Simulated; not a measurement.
The input:

```
crystal:
  lattice:
    - [4.3400777506, 0.0, 0.0]
    - [-2.1700388753, 3.7586175864, 0.0]
    - [0.0, 0.0, 7.6359720758]
  atoms:
    - { symbol: K, position: [0.0, 0.0, 0.0] }
    - { symbol: K, position: [0.0, 0.0, 0.5] }
    - { symbol: Cl, position: [0.3333333333, 0.6666666667, 0.25] }
    - { symbol: Cl, position: [0.6666666667, 0.3333333333, 0.75] }
kpoints:
  mp_grid: { grid: [6, 6, 2] }
  band_path:
    path:
      - [0.0, 0.0, 0.0]
      - [0.5, 0.0, 0.0]
      - [0.3333333333, 0.3333333333, 0.0]
      - [0.0, 0.0, 0.5]
      - [0.5, 0.0, 0.5]
      - [0.3333333333, 0.3333333333, 0.5]
    npoints: 1
hamiltonian:
  xc: r2scan0
scf:
  occupations: { method: fixed }
  n_extra_bands: 5
output:
  forces: true
  stress: true
  eigenvalues: true
```

Launched with:
```bash
dft run input.yaml --threads 2 --pin off --max-ram 2211MiB --backend cpu --events-out ev --progress --plain --runs-dir out
```

Predict the main features of the density of states.

There is a gap; over the k points computed it is 7.50 eV (direct among those points). The upper group of valence states starts about 1.2 eV under the valence-band top, with a gap beneath it; it holds about 12 electrons a cell. Within the window shown, the tallest peak of the filled states lies 0.4 eV under the valence-band top, at about 16 states per eV and cell.

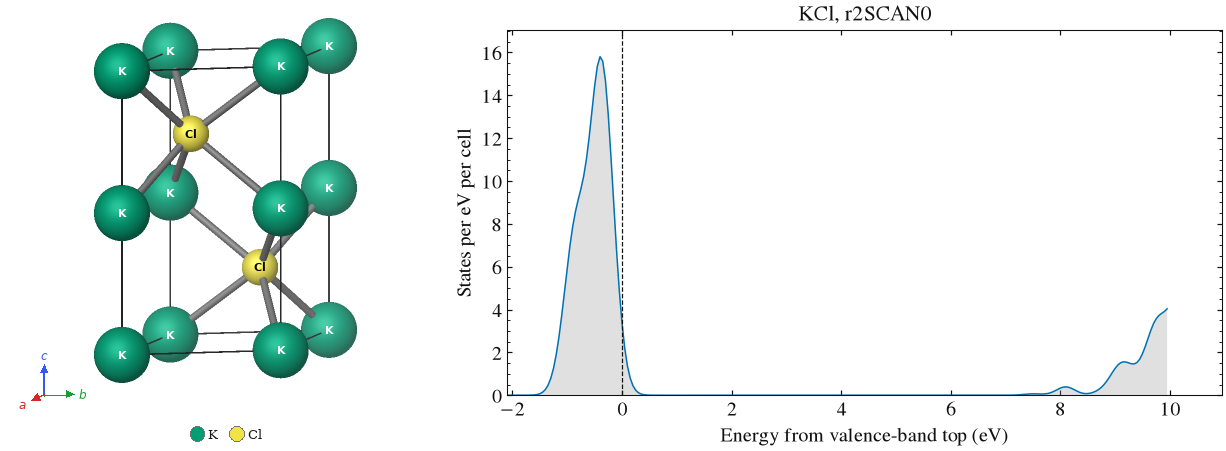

Density of states, beside the structure. Energies are counted from the top of the valence band. The curve is built from the levels of the k mesh with Gaussians 0.4 eV wide, which also blur the band edges.

Timing: the r2SCAN0 single point behind this (4 atoms in its input) took 4.1 min (wall time) on 2 threads of Intel Xeon at 2.5 GHz (Skylake/Cascade Lake). The host was shared with other jobs. The program was a development build.
